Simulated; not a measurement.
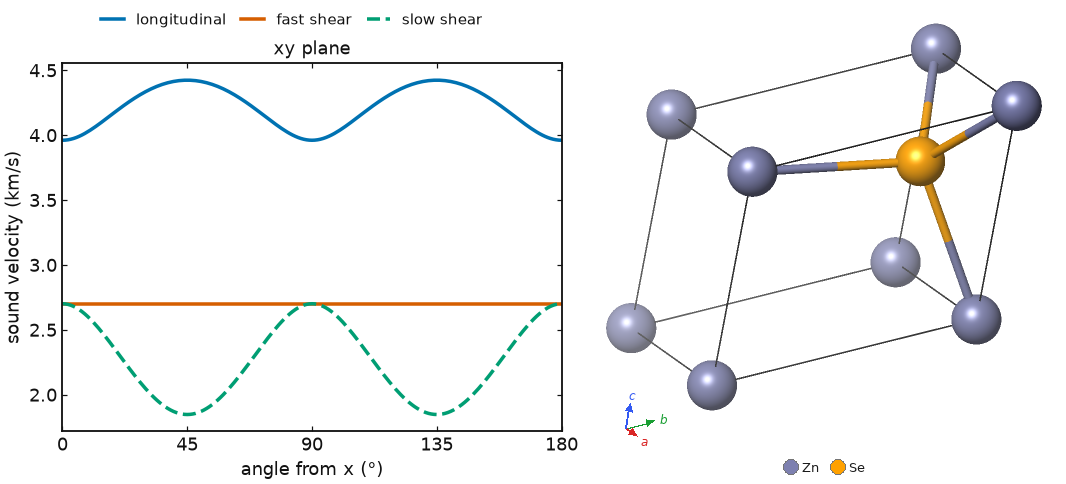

The figure shows the sound velocities against the direction of travel in the xy plane, from the elastic constants and the density for ZnSe, space group F-43m (No. 216) (cell built by us, not taken from a database). The cell is drawn beside the plot.

Starting cell:
```yaml
crystal:
  lattice:
    - [0.00000, 2.86636, 2.86636]
    - [2.86636, 0.00000, 2.86636]
    - [2.86636, 2.86636, 0.00000]
  atoms:
    - { symbol: Zn, position: [0.00000, 0.00000, 0.00000] }
    - { symbol: Se, position: [0.75000, 0.75000, 0.75000] }
```

Computed with an electronic-structure code: elastic stress-strain coefficients at zero temperature from small strains of the given cell, Voigt order xx yy zz yz xz xy, Cartesian axes of the cell vectors; plane waves with PAW datasets, Γ-centred k mesh. Level: PBE, no spin polarisation.

```json
{"setting": "wave cutoff", "value": "420 eV"}
{"setting": "k mesh", "value": "8×8×8"}
{"setting": "occupations", "value": "fixed"}
{"setting": "ions", "value": "relaxed"}
{"setting": "strain amplitude", "value": "0.002"}
```

How fast does sound travel along the Cartesian axes?

Answer. Along x the longitudinal wave runs at 3.96 km/s and the transverse ones at 2.70 and 2.70 km/s, the same along y and z; along x + y they run at 4.42, 2.70 and 1.85 km/s (density 5.09 g/cm³).

The computed values:

Stiffness matrix C (GPa), Voigt order:
|  | xx | yy | zz | yz | xz | xy |
| --- | --- | --- | --- | --- | --- | --- |
| xx | 79.8 | 45.1 | 45.1 | 0.0 | 0.0 | 0.0 |
| yy | 45.1 | 79.8 | 45.1 | 0.0 | 0.0 | 0.0 |
| zz | 45.1 | 45.1 | 79.8 | 0.0 | 0.0 | 0.0 |
| yz | 0.0 | 0.0 | 0.0 | 37.1 | 0.0 | 0.0 |
| xz | 0.0 | 0.0 | 0.0 | 0.0 | 37.1 | 0.0 |
| xy | 0.0 | 0.0 | 0.0 | 0.0 | 0.0 | 37.1 |

Time and hardware: the PBE elastic-constant run behind this (2 atoms in its input) needed 1.8 min of wall time on one thread of Arm Neoverse V1, with a peak memory of 0.52 GiB. The command was `dft run input.yaml --threads 1 --pin off --max-ram 2560MiB --backend cpu --events-out ev --progress --plain --runs-dir out`. The host was shared, so the time is rough. The program was a development build.
